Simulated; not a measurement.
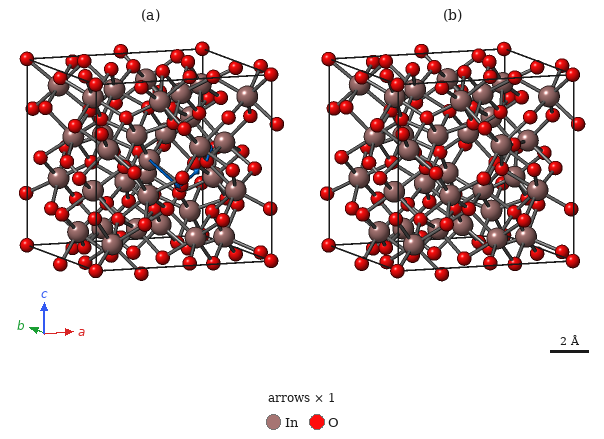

The structure of a defect cell of composition In₃₂O₄₈ before (left) and after (right) a relaxation, at one scale. The blue arrows give the displacements, at their true length.

Style: ball-and-stick. Shown: the cell of the calculation (origin shifted), slightly off an axis.

Computed with DFT, PBEsol, PAW, plane waves. (plane-wave cutoff 420 eV; k-point mesh 1 × 1 × 1; mesh shifted by (0.25, 0.25, 0.25); no spin polarisation; atoms relaxed in a fixed cell; force threshold 0.03 eV/Å; at most 80 steps)

Q: Summarise the run.

A: After 21 geometry steps the energy has fallen by 14.270 eV per cell of the calculation. Largest force component: 8.8 eV/Å at the start, 0.013 eV/Å at the end. An In atom moves most: 2.32 Å along [2 −1 −2]. By element the largest moves are In 2.32 Å, O 1.90 Å. The lattice vectors keep their values. Near-neighbour distances that change, for instance: In–O 4.386 → 2.117 Å, In–In 2.161 → 4.094 Å, In–O 3.789 → 2.233 Å, In–In 2.219 → 3.505 Å. New bonds form, among them: In–O (2.82 → 2.09 Å), In–O (2.85 → 2.14 Å), In–O (3.32 → 2.25 Å), In–O (3.36 → 2.21 Å). Among the angles between lasting bonds that change: In–O–In 127.3° → 173.9°, O–In–O 109.6° → 85.5°, O–In–O 108.4° → 84.8°. The run took 17 s on 1 × NVIDIA GB200 with 8 threads of Arm Neoverse-V2, peak memory 1.9 GiB.
